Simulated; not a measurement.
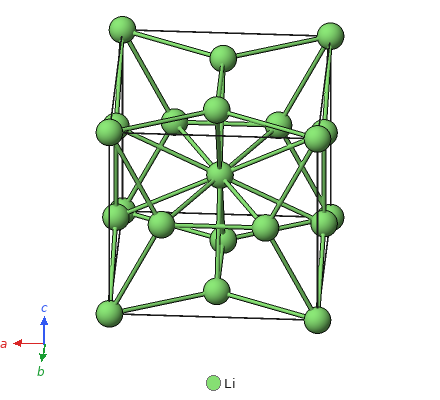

Li (Pm-3n, No. 223): the end point of a relaxation with DFT r2SCAN, scalar-relativistic, plane waves, PAW; the starting structure was generated, so it need not be a known form of this composition.

Space group Pm-3n (No. 223). a = 5.519 Å, b = 5.519 Å, c = 5.519 Å, α = 90.00°, β = 90.00°, γ = 90.00°
| atom | site | symmetry | x | y | z |
| --- | --- | --- | --- | --- | --- |
| Li | 2a | m-3. | 0.5000 | 0.5000 | 0.5000 |
| Li | 6c | -4m.2 | 0.2500 | 0.0000 | 0.5000 |

Q: What will a map of the projected electrostatic potential along [111] show? Computed as the sum of neutral-atom potentials (tabulated electron scattering factors, B = 0.5 Å²) projected along the beam and smoothed by 0.25 Å; brighter is more positive.

A: The columns repeat on a hexagonal net with a repeat of 4.51 Å (plane group p6mm). The brightest columns hold 2 Li per repeat; in falling brightness follow 1 Li (about 50 %). Brightness is counted from the darkest point of the image. The shortest distance between visible columns is 1.13 Å in projection (between Li columns). Along the beam the structure repeats every 9.56 Å (by the cell; the image doesn't show it).

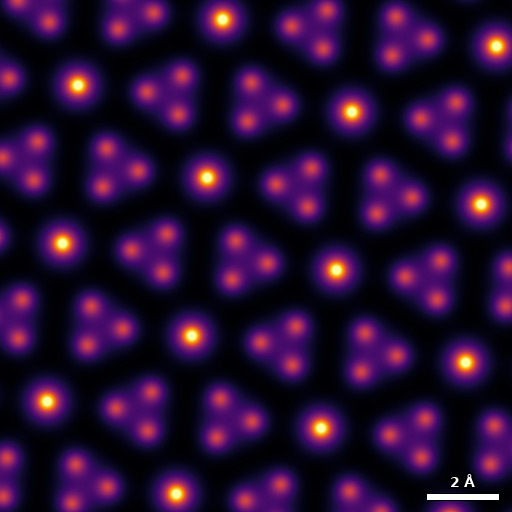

The simulated image.

Q: What mean inner potential do neutral atoms give for this crystal?

A: About 7 V (the sum of the forward scattering factors over the cell volume; bonding usually lowers the true value).

The r2SCAN cell relaxation behind this (8 atoms in its input) needed 23 s on one thread (processor not recorded). The program was a development build.
